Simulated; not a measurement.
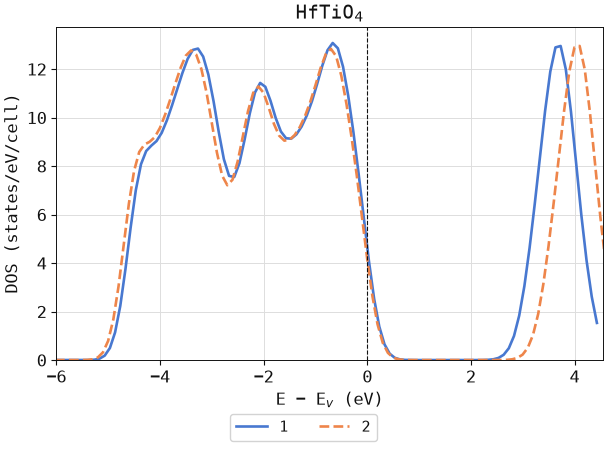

Total densities of states of HfTiO4, space group C2/m, 12 atoms in the primitive cell, relaxed with r2SCAN (a = 5.74 Å, b = 5.74 Å, c = 7.76 Å, α = 109.83°, β = 109.83°, γ = 39.59°), by two methods on the same cell. The DOS curves are built from the levels of the k mesh with Gaussians 0.55 eV wide, which also blur the band edges; ripples of that width can come from the mesh. Each is counted from its own valence-band top.

> Which curve is which? The methods: PBE, r2SCAN.

1 is PBE; 2 is r2SCAN. PBE gives a gap of 2.82 eV and r2SCAN gives a gap of 3.20 eV.

Settings. PBE: built-in PAW set, no spin polarisation, no spin-orbit coupling, 8×8×4 k mesh, 420 eV cutoff, Fermi-Dirac smearing of 0.02 eV. r2SCAN: built-in PAW set, no spin polarisation, no spin-orbit coupling, 8×8×4 k mesh, 500 eV cutoff, fixed occupations.

Gaps are the smallest over all k points computed. The cell is at 5 GPa in PBE and 0 GPa in r2SCAN. Spin-orbit coupling is left out, which matters for Hf. LDA, GGA and most meta-GGA functionals understate gaps. The cell was built by a generator and needn't be a form met in nature. r2SCAN: the PAW data sets were made with another functional.

Wall-clock times with 12 atoms in the input: PBE band structure, 13 s; r2SCAN single point, 20 s. They ran on one NVIDIA H100 GPU, with 2 threads of AMD EPYC 7R13 (Zen 3). Each time covers all that its run computed. The hosts were shared, so the times are rough. The program was a development build.
